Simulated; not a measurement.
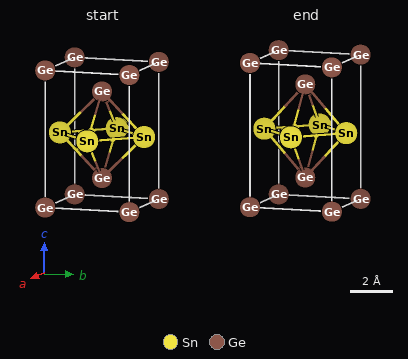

The structure of solid Sn2Ge3 (a generated structure, set up in P4/mmm) before (left) and after (right) a relaxation, at one scale.

Style: ball-and-stick. Shown: the cell of the calculation, slightly off an axis.

Theory: DFT PBE, scalar-relativistic, plane waves, PAW. (plane-wave cutoff 420 eV; k-point mesh 10 × 10 × 6; occupations gaussian; smearing width 0.1 eV; no spin polarisation; cell and atoms relaxed; force threshold 0.01 eV/Å; at most 80 steps)

Question: What changed between the two?

Answer: After 4 accepted moves (6 points after the start) the energy has fallen by 16.2 meV per atom. The largest force component goes from 0.099 to 0.0028 eV/Å. The pressure goes from 0.26 to 0.01 GPa. The line search rejected the trial step at point 2 of the run, counted from 0. The SCF was repeated once at an unchanged geometry on a basis and grid sized afresh for the cell, which shifted the energy by 0.1 meV per atom at most. The largest moves relative to the cell, 0.051 Å, are those of Ge atoms. Sn stays in place. Cell: a = b 4.320 → 4.206 Å (−2.6 %), c 6.724 → 7.077 Å (+5.2 %). Volume −0.2 %. Near-neighbour distances that change, for instance: Sn–Sn 3.055 → 2.974 Å, Ge–Sn 3.028 → 3.105 Å, Ge–Ge 2.480 → 2.508 Å. Bond angles that change, for instance: Sn–Ge–Sn 91.0° → 85.3°, Sn–Ge–Sn 60.6° → 57.2°, Sn–Ge–Ge 134.5° → 137.4°. The space group stays P4/mmm (No. 123). The run took 3.8 min on 1 thread of Arm Neoverse V1 (shared host), peak memory 0.59 GiB.
